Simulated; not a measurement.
System: LuP, space group F-43m (No. 216) (cell built by us, not taken from a database).

Input of the run:
```
crystal:
  lattice:
    - [0.0, 3.0438478602, 3.0438478602]
    - [3.0438478602, 0.0, 3.0438478602]
    - [3.0438478602, 3.0438478602, 0.0]
  atoms:
    - { symbol: Lu, position: [0.0, 0.0, 0.0] }
    - { symbol: P, position: [0.25, 0.25, 0.25] }
basis:
  ecutwfc: 420
  ecutrho_ratio: 4
kpoints:
  mp_grid: { grid: [6, 6, 6] }
hamiltonian:
  xc: pbesol
scf:
  occupations: { method: gaussian, width: 0.05 }
output: {}
phonons:
  method: fd
  supercell: [2, 2, 2]
  qpath:
    path:
      - [[0.0, 0.0, 0.0], [-0.5, -0.5, 0.0], [-0.375, -0.375, 0.25]]
      - [[-0.375, 0.0, 0.375], [0.0, 0.0, 0.0], [0.0, 0.0, 0.5], [-0.5, -0.25, 0.25], [-0.5, -0.5, 0.0]]
    npoints: 6
  temperatures: { t_min: 0, t_max: 1000, t_step: 100 }
```

Run as:
```bash
dft run input.yaml --threads 4 --pin off --max-ram 8192MiB --backend cpu --events-out ev --progress --plain --runs-dir out
```

How it was computed, with an electronic-structure code: plane-wave density functional theory, PAW datasets, Gaussian smearing 0.05 eV: harmonic lattice thermodynamics at fixed volume from displacements in the supercell given; kB is Boltzmann's constant. Level: PBEsol, no spin polarisation.

PAW set soft_2; wave cutoff 420 eV; k mesh of unit cell 6×6×6; supercell (2, 2, 2).

Predict the phonon free energy, phonon entropy and phonon heat capacity against temperature. The temperature takes the values 100, 200, 300, 400, 500, 600, 700, 800, 900, 1000 K.

The phonon free energy falls from 25 meV/atom at temperature 100 K to −426 meV/atom at 1000 K. The phonon entropy rises from 1.841 kB/atom at temperature 100 K to 7.962 kB/atom at 1000 K. The phonon heat capacity rises from 1.811 kB/atom at temperature 100 K to 2.978 kB/atom at 1000 K. The zero point phonon energy is 32.6 meV/atom.

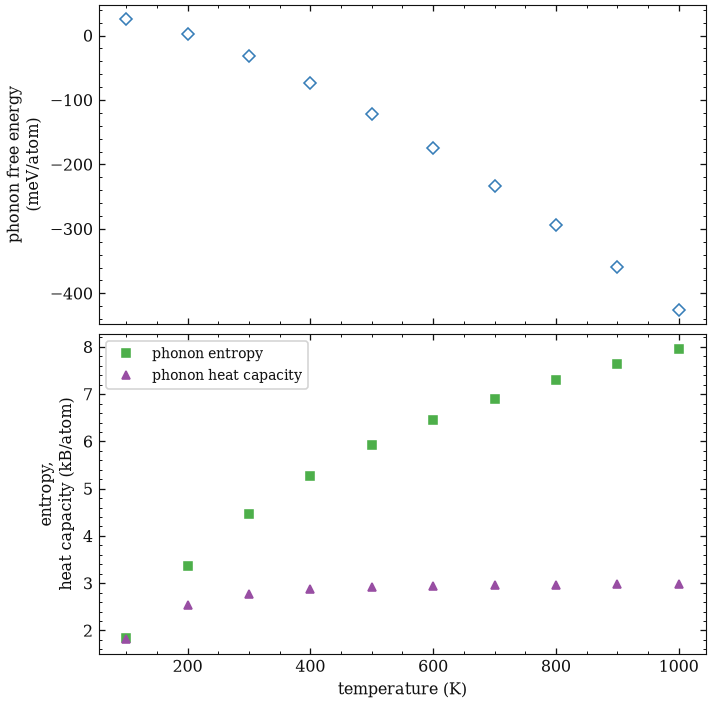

Run time: the PBEsol phonon run behind this took 49 s (wall time) on 4 threads of Arm Neoverse V2, with a peak memory of 1.7 GiB. The host was shared with other jobs. The program was a development build.
